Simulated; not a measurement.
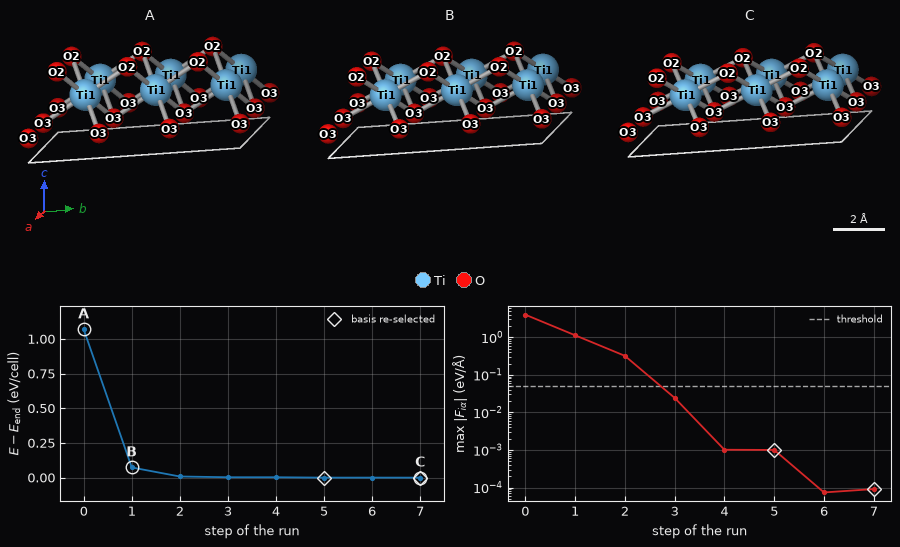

Frames of a relaxation of a slab of composition TiO2 (coarse preliminary run), marked on the history of the run. A ball-and-stick model of the 2 × 3 repeat of the cell, outlined in the plane, without the vacuum, seen slightly off an axis.

Theory: DFT PBE, scalar-relativistic, plane waves, PAW.

The input:
```yaml
crystal:
  lattice:
    - [2.963538, 0.0, 0.0]
    - [-1.481769, 2.566499, 0.0]
    - [0.0, 0.0, 18.0]
  atoms:
    - { symbol: Ti, position: [0.33333333, 0.66666667, 0.5] }
    - { symbol: O, position: [0.66666667, 0.33333333, 0.5678152] }
    - { symbol: O, position: [0.0, 0.0, 0.4321848] }
  periodic: [true, true, false]
basis:
  ecutwfc: 420
kpoints:
  mp_grid: { grid: [6, 6, 1] }
hamiltonian:
  xc: pbe
scf:
  occupations: { method: gaussian, width: 0.1 }
output:
  forces: true
  stress: true
  eigenvalues: true
relax:
  adjacent_minimum: "off"
  f_tol: 0.05
  max_steps: 80
  cell: { stress_2d_tol: 0.02 }
```

Command:
```bash
dft run input.yaml --threads 4 --pin off --max-ram 9216MiB --backend cpu --events-out ev --progress --plain --runs-dir out
```

> Describe the path.

After 5 accepted moves (7 points after the start) the energy has fallen by 1.069 eV per cell of the calculation. Largest force component: 4 eV/Å at the start, under 0.0001 eV/Å at the end. At 2 points the geometry stayed and the basis and grid were re-selected for the new cell (energy shift of 2.7 meV per cell of the calculation at most each time). The largest moves relative to the cell and the layer's centre, 0.26 Å, are those of O2 and O3. O2 goes along the normal (−c). Ti stays in place. In the plane the drawn cell goes a 5.927 → 5.979 Å (+0.9 %), b 8.891 → 8.969 Å (+0.9 %). Some distances before and after: Ti1–O2 2.102 → 1.977 Å, Ti1–Ti1 2.964 → 2.990 Å. Among the angles between lasting bonds that change: O2–Ti1–O2 89.7° → 98.2°, Ti1–O2–Ti1 89.7° → 98.2°, O2–Ti1–O3 90.3° → 81.8°. The program noted that it reset the height of the cell. Energy changes below include the shifts from bases selected anew. From step 0 to 1: O atoms move most (0.20 Å), energy −0.995 eV per cell of the calculation. From step 1 to 7: O atoms move most (0.06 Å), energy −73.3 meV per cell of the calculation.

Run time: a run of the PBE cell relaxation behind this (3 atoms in its input) took 3.2 s (wall time) on 4 threads of AMD EPYC 9R45 (Zen 5), with a peak memory of 0.54 GiB. The host was shared with other jobs. The program was a development build.
